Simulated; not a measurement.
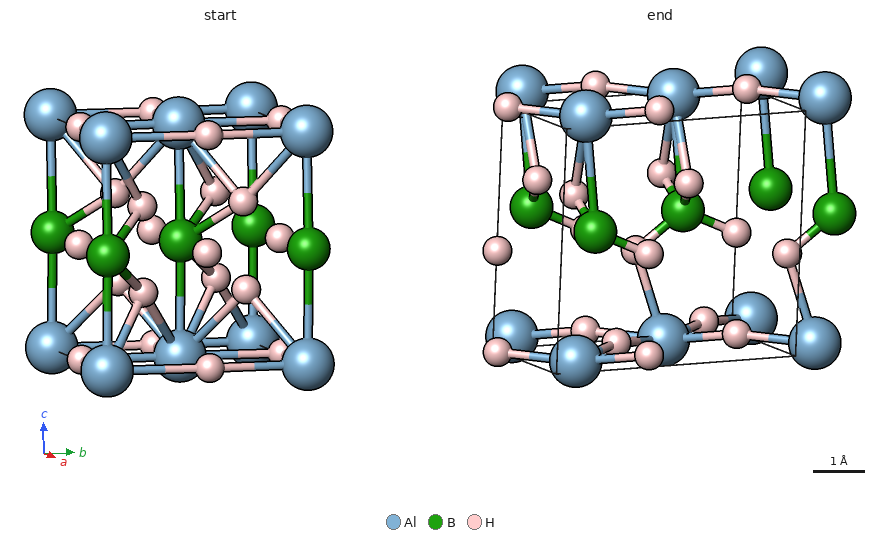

The structure of crystalline AlBH$_{6}$ (built on the AlSiNi6-123 type type) before (left) and after (right) a relaxation, at one scale.

The picture is a ball-and-stick view of the larger cell on standard axes (2 times the calculation's cell), seen slightly off an axis.

Case: shaken.

Level of theory: DFT, PBEsol, plane waves, PAW. Set-up: plane-wave cutoff 420 eV; k-point mesh 6 × 6 × 4; occupations fermi dirac; smearing width 0.05 eV; no spin polarisation; cell and atoms relaxed; force threshold 0.01 eV/Å; at most 120 steps.

### What changed between the two?

Over 34 accepted moves (36 points after the start) the energy falls by 6.209 eV per cell of the calculation. The largest force component goes from 0.21 to 0.0036 eV/Å. The pressure goes from −3.15 to 0.00 GPa. The SCF was repeated twice at an unchanged geometry on a basis and grid sized afresh for the cell, which shifted the energy by 0.115 eV per cell of the calculation at most. An H atom moves most relative to the cell: 1.50 Å along [2 2 1]. By element the largest moves are H 1.50 Å, B 0.90 Å, Al 0.57 Å. Cell: a 4.156 → 4.914 Å (+18.2 %), b 4.125 → 4.925 Å (+19.4 %), c 4.649 → 4.897 Å (+5.3 %), α 89.8° → 84.8°, β 91.3° → 90.1°, γ 89.2° → 90.0°. Volume +48.2 %. Some distances before and after: Al–H 2.036 → 3.950 Å, Al–H 2.067 → 3.647 Å, Al–H 2.056 → 3.331 Å, B–H 1.682 → 2.789 Å. New near contacts form, among them: B–H (2.04 → 1.20 Å). Within 0.06 Å the space group is Cm at the start and Cm at the end; at a tighter tolerance it can be lower. The run took 39 s on 4 threads of Arm Neoverse V1, on a shared host, peak memory 0.41 GiB.
